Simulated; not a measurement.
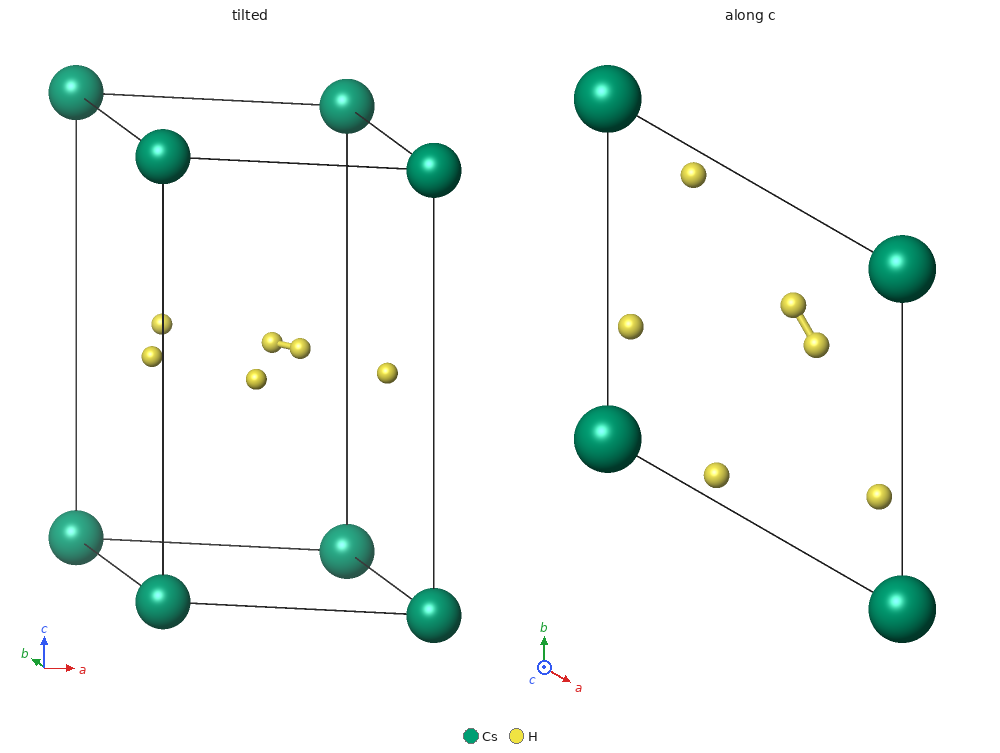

The figure gives a ball-and-stick picture of the atoms, viewed slightly off an axis and along the c axis. The outline marks the conventional unit cell. Cell: a = 5.53 Å, b = 5.53 Å, c = 9.18 Å, α = 90.00°, β = 90.00°, γ = 120.00°.

The cell started as a random cell made by a generator, so it need not be a real form of the compound. Earlier steps of the study, as a rule a relaxation of our own, may have changed the cell and positions, so they can lie some per cent off the listed ones. A calculation with the program used it as input.

Question: Characterise what is shown.

Answer: The stoichiometry is CsH6. The lattice is primitive hexagonal and the space group P-62m (No. 189). It has 7 atoms to the cell (1 Cs, 6 H). H is coordinated by one H at about 0.8 Å. The bonds build separate H2 groups; Cs atoms get no bond from the drawing's distance rule.

Results below were computed with DFT PBE, scalar-relativistic, plane waves, PAW; the settings were wavefunction cutoff 420 eV, 12×12×4 k-mesh, Gaussian smearing of 0.1 eV, no spin polarisation.

Question: Metal or not?

Answer: No gap: in this calculation bands cross the Fermi level.

Question: What are the atomic charges by Bader's partition?

Answer: Cs +0.07 e; H -0.01 e.

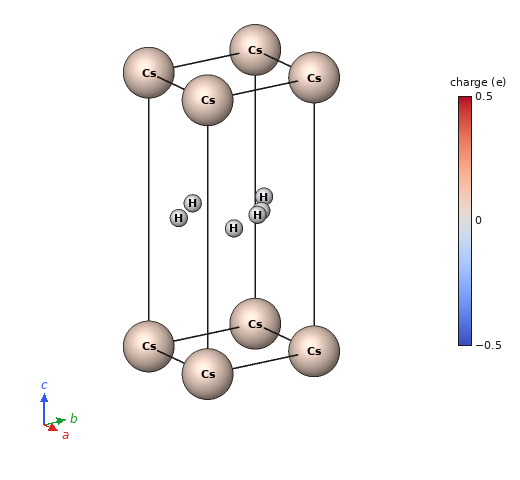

The atoms coloured by those charges. The run's cell of 7 atoms is drawn.

Question: Has the structure come to rest?

Answer: Yes. All forces vanish to within 0.01 eV/Å. The pressure is 0.0 GPa, close to zero.

The PBE single point behind this (7 atoms in its input) took 4.9 min on one thread of Intel Xeon at 2.5 GHz (Skylake/Cascade Lake), with a peak memory of 0.78 GiB. Launch command: `dft run input.yaml --threads 1 --pin off --max-ram 2560MiB --backend cpu --events-out ev --progress --plain --runs-dir out`. The host was shared with other jobs. The program was a development build.
